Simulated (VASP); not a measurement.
# CoO with r2SCAN + rVV10: from relaxation to properties, part 6 of 9

Wanted: the relaxed cell of CoO and its properties. The start is a cell from a database of measured crystal structures.

VASP 6.6.1, plane waves and PAW; the level of theory is named at each step.

Still holding for the runs below: The magnetic order is the lowest of the few collinear ones that converged above; longer or canted patterns were not tried. The cell is doubled for it, so bands and modes from the zone boundary of the chemical cell fold onto Γ and the labels are those of the larger cell.

So far, gap on the k-mesh (eV): step 5 (magnetic order: antiferromagnetic, q = (1/2, 0, 0)) 0.845; step 7 (relaxing cell and atoms (r2SCAN + rVV10)) 0.819.

**8. Second relaxation**

Level of this step: r2SCAN with rVV10, spin-polarised from an antiferromagnetic start; plane waves and PAW (Co, O) (VASP).

A relaxation keeps the plane waves of the cell it began with, so it is repeated from the new cell, on a basis made for it.

File INCAR:

```
SYSTEM = CoO
PREC = Accurate
ENCUT = 520
EDIFF = 1E-06
NELM = 100
ISMEAR = 0
SIGMA = 0.05
LREAL = .FALSE.
ALGO = Normal
METAGGA = R2SCAN
LUSE_VDW = .TRUE.
IVDW_NL = 2
BPARAM = 11.95
CPARAM = 0.0093
LASPH = .TRUE.
NBANDS = 23
ISPIN = 2
MAGMOM = 2.59 -2.59 0 0
LMAXMIX = 4
LORBIT = 11
LWAVE = .FALSE.
LCHARG = .FALSE.
KPAR = 4
IBRION = 2
NSW = 60
ISIF = 3
EDIFFG = -0.01
```

File POSCAR:

```
CoO
1.0
   -2.9872457831      2.9711562216      4.2124756319
    1.4936228916     -1.4904548152      2.1088651025
    1.4936228916      1.4904548152     -2.1088651025
Co O
2 2
Direct
    0.0000000000      0.0000000000      0.0000000000
    0.5000000000      0.0000000000      0.0000000000
    0.2500000000      0.5000000000      0.0000000000
    0.7500000000      0.5000000000      0.0000000000
```

File KPOINTS:

```
Automatic mesh
0
Gamma
10 10 10
0 0 0
```

PAW data sets: Co and O (PBE family, release 64).

Command:

```
mpirun -np 4 vasp_std
```

The log of the run:

```text
[... set-up lines as in an earlier step ...]
 entering main loop
       N       E                     dE             d eps       ncg     rms          rms(c)
Total rVV10 correction in eV:      0.7098232    33.1235526
Total rVV10 correction in eV:      0.7098232    33.1235526
Total rVV10 correction in eV:      0.7098232    33.1235526
Total rVV10 correction in eV:      0.7098232    33.1235526
DAV:   1     0.228007309063E+03    0.22801E+03   -0.14475E+04 26312   0.165E+03
DAV:   2    -0.276807431152E+02   -0.25569E+03   -0.23247E+03 27526   0.359E+02
DAV:   3    -0.528641181520E+02   -0.25183E+02   -0.24159E+02 30984   0.132E+02
DAV:   4    -0.534620603095E+02   -0.59794E+00   -0.59598E+00 29238   0.211E+01
DAV:   5    -0.534851746199E+02   -0.23114E-01   -0.23112E-01 36991   0.376E+00    0.233E+01
Total rVV10 correction in eV:      0.7040524    33.1235529
Total rVV10 correction in eV:      0.7040524    33.1235529
Total rVV10 correction in eV:      0.7040524    33.1235529
Total rVV10 correction in eV:      0.7040524    33.1235529
DAV:   6    -0.431628649770E+02    0.10322E+02   -0.47771E+01 34489   0.118E+02    0.302E+01
Total rVV10 correction in eV:      0.7129490    33.1235523
Total rVV10 correction in eV:      0.7129490    33.1235523
Total rVV10 correction in eV:      0.7129490    33.1235523
Total rVV10 correction in eV:      0.7129490    33.1235523
DAV:   7    -0.414214722562E+02    0.17414E+01   -0.18021E+01 29643   0.803E+01    0.124E+01
Total rVV10 correction in eV:      0.7223389    33.1235526
Total rVV10 correction in eV:      0.7223389    33.1235526
Total rVV10 correction in eV:      0.7223389    33.1235526
Total rVV10 correction in eV:      0.7223389    33.1235526
DAV:   8    -0.415828474833E+02   -0.16138E+00   -0.16822E+00 31088   0.103E+01    0.666E+00
Total rVV10 correction in eV:      0.7331688    33.1235526
Total rVV10 correction in eV:      0.7331688    33.1235526
Total rVV10 correction in eV:      0.7331688    33.1235526
Total rVV10 correction in eV:      0.7331688    33.1235526
DAV:   9    -0.419243139811E+02   -0.34147E+00   -0.21661E+00 41582   0.132E+01    0.291E+00
Total rVV10 correction in eV:      0.7314973    33.1235526
Total rVV10 correction in eV:      0.7314973    33.1235526
Total rVV10 correction in eV:      0.7314973    33.1235526
Total rVV10 correction in eV:      0.7314973    33.1235526
DAV:  10    -0.419883004871E+02   -0.63987E-01   -0.14098E-01 38989   0.551E+00    0.197E+00
Total rVV10 correction in eV:      0.7315409    33.1235526
Total rVV10 correction in eV:      0.7315409    33.1235526
Total rVV10 correction in eV:      0.7315409    33.1235526
Total rVV10 correction in eV:      0.7315409    33.1235526
DAV:  11    -0.420638376126E+02   -0.75537E-01   -0.54712E-02 39581   0.479E+00    0.104E+00
Total rVV10 correction in eV:      0.7333471    33.1235526
Total rVV10 correction in eV:      0.7333471    33.1235526
Total rVV10 correction in eV:      0.7333471    33.1235526
Total rVV10 correction in eV:      0.7333471    33.1235526
DAV:  12    -0.420848638045E+02   -0.21026E-01   -0.14639E-02 39009   0.161E+00    0.616E-01
Total rVV10 correction in eV:      0.7332489    33.1235526
Total rVV10 correction in eV:      0.7332489    33.1235526
Total rVV10 correction in eV:      0.7332489    33.1235526
Total rVV10 correction in eV:      0.7332489    33.1235526
DAV:  13    -0.420908559117E+02   -0.59921E-02   -0.46669E-03 39689   0.931E-01    0.365E-01
Total rVV10 correction in eV:      0.7336619    33.1235526
Total rVV10 correction in eV:      0.7336619    33.1235526
Total rVV10 correction in eV:      0.7336619    33.1235526
Total rVV10 correction in eV:      0.7336619    33.1235526
DAV:  14    -0.420928141416E+02   -0.19582E-02   -0.18816E-03 38757   0.457E-01    0.101E-01
Total rVV10 correction in eV:      0.7337647    33.1235526
Total rVV10 correction in eV:      0.7337647    33.1235526
Total rVV10 correction in eV:      0.7337647    33.1235526
Total rVV10 correction in eV:      0.7337647    33.1235526
DAV:  15    -0.420929631706E+02   -0.14903E-03   -0.26085E-04 37886   0.257E-01    0.341E-02
Total rVV10 correction in eV:      0.7337333    33.1235526
Total rVV10 correction in eV:      0.7337333    33.1235526
Total rVV10 correction in eV:      0.7337333    33.1235526
Total rVV10 correction in eV:      0.7337333    33.1235526
DAV:  16    -0.420929699087E+02   -0.67381E-05   -0.39054E-05 36783   0.845E-02    0.184E-02
Total rVV10 correction in eV:      0.7337036    33.1235526
Total rVV10 correction in eV:      0.7337036    33.1235526
Total rVV10 correction in eV:      0.7337036    33.1235526
Total rVV10 correction in eV:      0.7337036    33.1235526
DAV:  17    -0.420929673490E+02    0.25598E-05   -0.32374E-06 27234   0.340E-02    0.747E-03
Total rVV10 correction in eV:      0.7337143    33.1235526
Total rVV10 correction in eV:      0.7337143    33.1235526
Total rVV10 correction in eV:      0.7337143    33.1235526
Total rVV10 correction in eV:      0.7337143    33.1235526
DAV:  18    -0.420929766564E+02   -0.93075E-05   -0.12131E-05 21207   0.322E-02    0.504E-03
Total rVV10 correction in eV:      0.7337162    33.1235526
Total rVV10 correction in eV:      0.7337162    33.1235526
Total rVV10 correction in eV:      0.7337162    33.1235526
Total rVV10 correction in eV:      0.7337162    33.1235526
DAV:  19    -0.420929753679E+02    0.12886E-05   -0.28166E-06 14623   0.174E-02    0.450E-03
Total rVV10 correction in eV:      0.7337136    33.1235526
Total rVV10 correction in eV:      0.7337136    33.1235526
Total rVV10 correction in eV:      0.7337136    33.1235526
Total rVV10 correction in eV:      0.7337136    33.1235526
DAV:  20    -0.420929762942E+02   -0.92638E-06   -0.11984E-06 13818   0.104E-02
Total rVV10 correction in eV:      0.7337232    33.1235526
Total rVV10 correction in eV:      0.7337232    33.1235526
Total rVV10 correction in eV:      0.7337232    33.1235526
Total rVV10 correction in eV:      0.7337232    33.1235526
Total rVV10 correction in eV:      0.7337163    33.1235526
Total rVV10 correction in eV:      0.7337163    33.1235526
Total rVV10 correction in eV:      0.7337163    33.1235526
Total rVV10 correction in eV:      0.7337163    33.1235526
   1 F= -.42092976E+02 E0= -.42092976E+02  d E =-.420930E+02  mag=    -0.0000
 curvature:   0.00 expect dE= 0.000E+00 dE for cont linesearch  0.000E+00
 trial: gam= 0.00000 g(F)=  0.126E-56 g(S)=  0.240E-04 ort = 0.000E+00 (trialstep = 0.100E+01)
 search vector abs. value=  0.240E-04
 reached required accuracy - stopping structural energy minimisation
```

Run time: 4.6 min. Hardware: 4 MPI ranks of Intel Xeon 6975P-C (Granite Rapids), shared host; peak memory 2.3 GiB.

Parts of OUTCAR (step 8):

```text
   ENCUT  =  520.0 eV  38.22 Ry    6.18 a.u.  11.08  5.55  5.55*2*pi/ulx,y,z

   NELECT =      30.0000    total number of electrons

 E-fermi :   8.3454

 spin component 1
 k-point     1 :       0.0000    0.0000    0.0000
  band No.  band energies     occupation
    ...
     11       5.4207      1.00000
     12       6.1748      1.00000
     13       6.1770      1.00000
     14       7.1902      1.00000
     15       7.1949      1.00000
     16       9.1652      0.00000
     17      10.1080      0.00000
     18      11.0379      0.00000
     19      11.0424      0.00000
     20      13.9524      0.00000
    ...

 k-point     2 :       0.1000    0.0000   -0.0000
  band No.  band energies     occupation
    ...
     11       5.4298      1.00000
     12       6.3274      1.00000
     13       6.3299      1.00000
     14       7.1785      1.00000
     15       7.1832      1.00000
     16       9.1435      0.00000
     17      10.2972      0.00000
     18      11.0110      0.00000
     19      11.0153      0.00000
     20      13.9552      0.00000
    ...

  Total        0.0042128      0.0341877      0.0160888      0.0000000     -0.0190128     -0.0000000
  in kB        0.1801229      1.4617214      0.6878867      0.0000000     -0.8129055     -0.0000000
  external PRESSURE =       0.7765770 kB  Pullay stress =       0.0000000 kB

 POSITION                                       TOTAL-FORCE (eV/Angst)
 -----------------------------------------------------------------------------------
      0.00000      0.00000      0.00000         0.000000     -0.000000     -0.000000
     -1.49362      1.48558      2.10624        -0.000000      0.000000     -0.000000
      0.00000     -0.00244      2.10755        -0.000000      0.000000      0.000000
     -1.49362      1.48314      4.21379         0.000000      0.000000     -0.000000
 -----------------------------------------------------------------------------------
    total drift:                                0.000000      0.000000     -0.000000

  FREE ENERGIE OF THE ION-ELECTRON SYSTEM (eV)
  ---------------------------------------------------
  free  energy   TOTEN  =       -42.0929762942 eV

  energy  without entropy=      -42.0929762942  energy(sigma->0) =      -42.09297629

[... 5 parts as in an earlier step ...]

[... 13 further parts left out ...]
```

Little changed from the start: no atom moved by 0.005 Å and no cell edge by 0.1 %.

Numbers from this step:

```
Fermi energy                    : 8.345 eV
pressure                        : 0.07766 GPa
SCF cycles over all ionic steps : 20
gap on the k-mesh               : 0.8184 eV
least direct gap on the k-mesh  : 1.379 eV
```

It ends with forces that vanish by symmetry and a pressure of 0.08 GPa. The volume moved by under 0.01 %: the run met its threshold at the first step.

**9. Density, ELF and potential (r2SCAN + rVV10)**

A single point on the relaxed cell gives a clean self-consistent state, with density, ELF and potential written out.

INCAR, as its differences from that of step 8:

```diff
@@ -21,7 +21,5 @@
 LWAVE = .FALSE.
-LCHARG = .FALSE.
-KPAR = 4
-IBRION = 2
-NSW = 60
-ISIF = 3
-EDIFFG = -0.01
+LCHARG = .TRUE.
+ISIF = 2
+LELF = .TRUE.
+LVHAR = .TRUE.
```

POSCAR is that of step 8.

KPOINTS is that of step 8.

Command:

```
mpirun -np 4 vasp_std
```

The log of the run:

```text
[banner, memory and clock lines left out]
running    4 mpi-ranks, on    1 nodes
 distrk:  each k-point on    4 cores,    1 groups
 distr:  one band on    1 cores,    4 groups

 POSCAR found type information on POSCAR CoO
 POSCAR found :  2 types and       4 ions
 [... a notice as in an earlier step ...]

 [... a notice as in an earlier step ...]

 LDA part: xc-table for (None), standard interpolation
|                                                                             |
|           W    W    AA    RRRRR   N    N  II  N    N   GGGG   !!!           |
|           W    W   A  A   R    R  NN   N  II  NN   N  G    G  !!!           |
|           W    W  A    A  R    R  N N  N  II  N N  N  G       !!!           |
|           W WW W  AAAAAA  RRRRR   N  N N  II  N  N N  G  GGG   !            |
|           WW  WW  A    A  R   R   N   NN  II  N   NN  G    G                |
|           W    W  A    A  R    R  N    N  II  N    N   GGGG   !!!           |
|                                                                             |
|     The number of bands has been changed from the values supplied in        |
|     The orbitals not found in the WAVECAR file will be initialized with     |
|     random numbers, which is usually adequate. For correlated               |
|     calculations, however, you should redo the groundstate calculation.     |
|     I found NBANDS = 23. Now, NBANDS = 24.                                  |
|                                                                             |

 POSCAR, INCAR and KPOINTS ok, starting setup
 FFT: planning ... GRIDC
 FFT: planning ... GRID_SOFT
 FFT: planning ... GRID
 WAVECAR not read
 entering main loop
       N       E                     dE             d eps       ncg     rms          rms(c)
Total rVV10 correction in eV:      0.7098232    33.1235526
DAV:   1     0.223863191675E+03    0.22386E+03   -0.14307E+04 27440   0.158E+03
DAV:   2    -0.294123339102E+02   -0.25328E+03   -0.22857E+03 29248   0.349E+02
DAV:   3    -0.529572242819E+02   -0.23545E+02   -0.22599E+02 31848   0.125E+02
DAV:   4    -0.534646890083E+02   -0.50746E+00   -0.50650E+00 30912   0.186E+01
DAV:   5    -0.534851679601E+02   -0.20479E-01   -0.20477E-01 37632   0.340E+00    0.233E+01
Total rVV10 correction in eV:      0.7040494    33.1235529
DAV:   6    -0.431917498877E+02    0.10293E+02   -0.42876E+01 35200   0.113E+02    0.303E+01
Total rVV10 correction in eV:      0.7127716    33.1235523
DAV:   7    -0.414393047092E+02    0.17524E+01   -0.17510E+01 30216   0.770E+01    0.124E+01
Total rVV10 correction in eV:      0.7224844    33.1235526
DAV:   8    -0.415781908107E+02   -0.13889E+00   -0.15031E+00 31520   0.960E+00    0.659E+00
Total rVV10 correction in eV:      0.7330195    33.1235526
DAV:   9    -0.419257032010E+02   -0.34751E+00   -0.21380E+00 41240   0.125E+01    0.292E+00
Total rVV10 correction in eV:      0.7314137    33.1235526
DAV:  10    -0.419885539787E+02   -0.62851E-01   -0.13572E-01 39392   0.525E+00    0.198E+00
Total rVV10 correction in eV:      0.7315315    33.1235526
DAV:  11    -0.420645505523E+02   -0.75997E-01   -0.53181E-02 40224   0.464E+00    0.104E+00
Total rVV10 correction in eV:      0.7333651    33.1235526
DAV:  12    -0.420846014359E+02   -0.20051E-01   -0.14363E-02 40912   0.151E+00    0.620E-01
Total rVV10 correction in eV:      0.7332433    33.1235526
DAV:  13    -0.420908951521E+02   -0.62937E-02   -0.45610E-03 40368   0.879E-01    0.365E-01
Total rVV10 correction in eV:      0.7336534    33.1235526
DAV:  14    -0.420928161537E+02   -0.19210E-02   -0.18600E-03 38000   0.430E-01    0.982E-02
Total rVV10 correction in eV:      0.7337657    33.1235526
DAV:  15    -0.420929628119E+02   -0.14666E-03   -0.24323E-04 37088   0.235E-01    0.339E-02
Total rVV10 correction in eV:      0.7337355    33.1235526
DAV:  16    -0.420929697219E+02   -0.69100E-05   -0.33614E-05 37352   0.756E-02    0.183E-02
Total rVV10 correction in eV:      0.7337046    33.1235526
DAV:  17    -0.420929673027E+02    0.24193E-05   -0.33336E-06 27344   0.335E-02    0.741E-03
Total rVV10 correction in eV:      0.7337140    33.1235526
DAV:  18    -0.420929764296E+02   -0.91269E-05   -0.12218E-05 20040   0.305E-02    0.499E-03
Total rVV10 correction in eV:      0.7337160    33.1235526
DAV:  19    -0.420929753444E+02    0.10852E-05   -0.27362E-06 14776   0.159E-02    0.457E-03
Total rVV10 correction in eV:      0.7337135    33.1235526
DAV:  20    -0.420929761587E+02   -0.81436E-06   -0.11711E-06 14528   0.968E-03
Total rVV10 correction in eV:      0.7337231    33.1235526
Total rVV10 correction in eV:      0.7337160    33.1235526
   1 F= -.42092976E+02 E0= -.42092976E+02  d E =-.921599E-21  mag=     0.0000
```

Wall time 4.4 min (4 MPI ranks); peak memory 1.2 GiB; 16 min of CPU time.

OUTCAR, selected parts (step 9):

```text
   k-points           NKPTS =    282   k-points in BZ     NKDIM =    282   number of bands    NBANDS=     24

   NELECT =      30.0000    total number of electrons

 E-fermi :   8.4186

 spin component 1
 k-point     1 :       0.0000    0.0000    0.0000
  band No.  band energies     occupation
    ...
     11       5.4206      1.00000
     12       6.1748      1.00000
     13       6.1770      1.00000
     14       7.1902      1.00000
     15       7.1949      1.00000
     16       9.1651      0.00000
     17      10.1080      0.00000
     18      11.0379      0.00000
     19      11.0425      0.00000
     20      13.9524      0.00000
    ...

 k-point     2 :       0.1000    0.0000   -0.0000
  band No.  band energies     occupation
    ...
     11       5.4298      1.00000
     12       6.3275      1.00000
     13       6.3299      1.00000
     14       7.1785      1.00000
     15       7.1832      1.00000
     16       9.1435      0.00000
     17      10.2972      0.00000
     18      11.0109      0.00000
     19      11.0154      0.00000
     20      13.9552      0.00000
    ...

  Total        0.0047013      0.0346663      0.0163141      0.0000000     -0.0189639     -0.0000000
  in kB        0.2010096      1.4821819      0.6975221      0.0000000     -0.8108155     -0.0000000
  external PRESSURE =       0.7935712 kB  Pullay stress =       0.0000000 kB

 POSITION                                       TOTAL-FORCE (eV/Angst)
 -----------------------------------------------------------------------------------
      0.00000      0.00000      0.00000         0.000000     -0.000000     -0.000000
     -1.49362      1.48558      2.10624         0.000000      0.000000     -0.000000
      0.00000     -0.00244      2.10755        -0.000000      0.000000      0.000000
     -1.49362      1.48314      4.21379        -0.000000      0.000000      0.000000
 -----------------------------------------------------------------------------------
    total drift:                                0.000000      0.000000     -0.000000

  FREE ENERGIE OF THE ION-ELECTRON SYSTEM (eV)
  ---------------------------------------------------
  free  energy   TOTEN  =       -42.0929761587 eV

  energy  without entropy=      -42.0929761587  energy(sigma->0) =      -42.09297616

[... 10 parts as in an earlier step ...]

[... 7 further parts left out ...]
```

With spin, VASP writes an ELF for each channel.

This step gave:

```
SCF cycles   : 20
bands        : 24
Fermi energy : 8.419 eV
pressure     : 0.07936 GPa
```

Valence electrons inside each PAW sphere by angular momentum. Sphere charges, by row:

| atom | s (e) | p (e) | d (e) | tot (e) |
| --- | --- | --- | --- | --- |
| Co1 | 0.305 | 0.387 | 7.137 | 7.829 |
| Co2 | 0.305 | 0.387 | 7.137 | 7.829 |
| O3 | 1.56 | 3.482 | 0 | 5.042 |
| O4 | 1.56 | 3.482 | 0 | 5.042 |

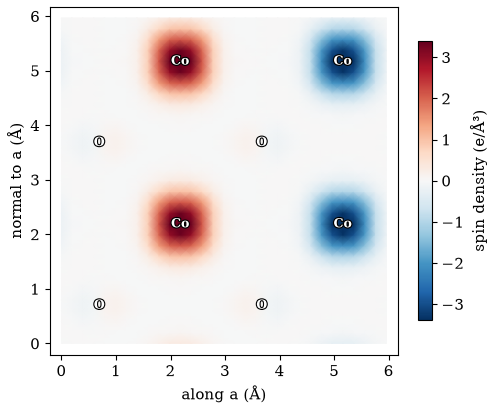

Spin density in the ab plane at fractional z = 0.000, with atoms of Co and O within 0.2 Å of it. The map starts off the cell's origin, so that atoms lie inside it.

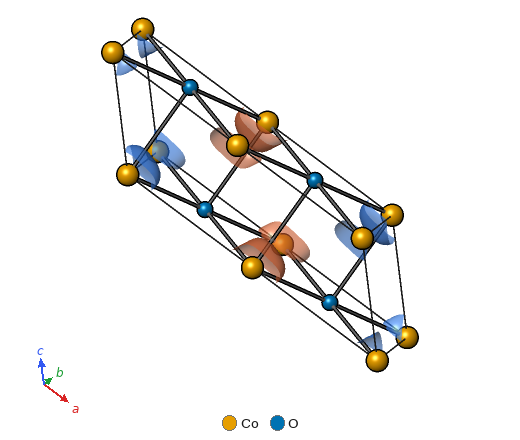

Surfaces of spin density = ±1.2 e/Å³, which hold about 50 % of the integral of its size. The two colours are the two signs.

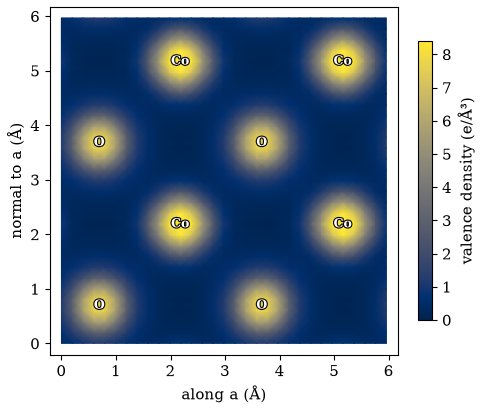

Valence density in the ab plane at fractional z = 0.000, with atoms of Co and O within 0.2 Å of it. It is the smooth field of the valence electrons, not physical close to the nuclei. The map starts off the cell's origin, so that atoms lie inside it.

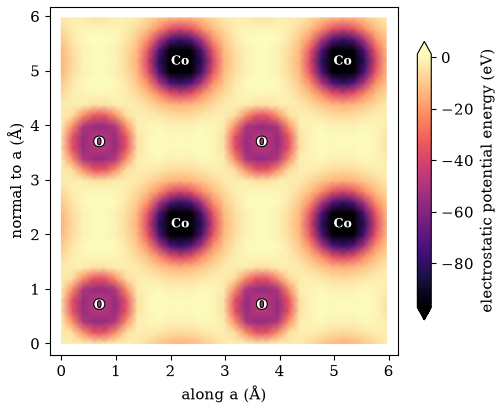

Electrostatic potential energy in the ab plane at fractional z = 0.000, with atoms of Co and O within 0.2 Å of it. With pseudopotentials it is smooth inside the atoms' cores, unlike the true potential. The map starts off the cell's origin, so that atoms lie inside it.

In this run the pressure is 0.08 GPa, small enough to go on.

[end of part 6 of 9]

[Lines on the potential files, build, host, timing and source positions are cut from VASP's logs without a mark.]

[Logs are printed without paths, hosts, clocks, repeated set-up lines and the standing remarks that a program may print on its own settings, such as how far it seeks lower states.]

[Hosts, paths, dates, database ids (printed as entryN), source tags and the programs' standing remarks are cut or masked in the printed files.]

[A measured line is paired with the nearest computed mode of its activity, which favours agreement.]

[In band tables of VASP the shares of atoms and orbitals are scaled to a sum of 1 inside the atoms' spheres.]
